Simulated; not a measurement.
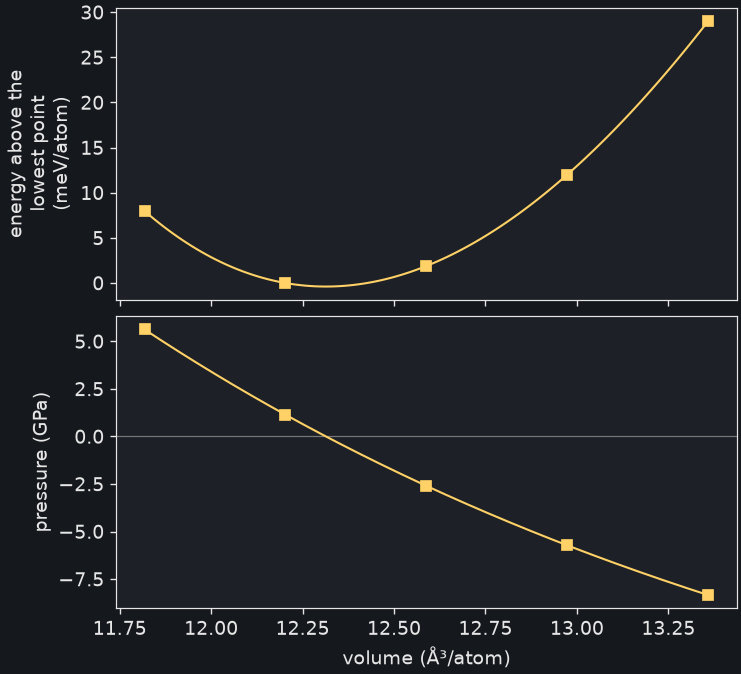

Plotted: energy above the lowest point and pressure against volume for CdO₂, space group Fm-3m (No. 225) (one of a set of cubic test structures, which need not be the stable phase).

Calculation (development build): equation of state of a cubic crystal from periodic Kohn-Sham density functional theory without spin, third-order Birch-Murnaghan fit to the free energies; pressure of the converged LAPW basis. Level: r2SCAN.

```json
{"setting": "structure type", "value": "fluorite"}
{"setting": "atoms in cell", "value": "3"}
{"setting": "space group number", "value": "225"}
{"setting": "lattice centring", "value": "face-centred primitive"}
{"setting": "k mesh", "value": "11×11×11"}
{"setting": "occupation method", "value": "Fermi–Dirac"}
{"setting": "occupation width", "value": "0.1 eV"}
{"setting": "datasets", "value": "all-electron LAPW"}
{"setting": "density tolerance", "value": "1e-09 eV"}
{"setting": "bands", "value": "28"}
{"setting": "dirac inner shells", "value": "no"}
{"setting": "nucleus", "value": "point"}
{"setting": "search for lower states", "value": "default"}
```

Q: Give the fitted equation-of-state parameters.

A: A third-order Birch–Murnaghan fit gives V0 = 12.31 Å³/atom, B0 = 124 GPa and B′ = 4.7.

Q: How does the pressure vary with volume?

A: It falls from 5.6 GPa at volume 11.82 Å³/atom to −8.3 GPa at 13.36 Å³/atom, and changes sign near 12.32 Å³/atom.

Keep in mind: cubic model structure, not the ambient form; no spin polarisation, a magnetic state may lie lower.
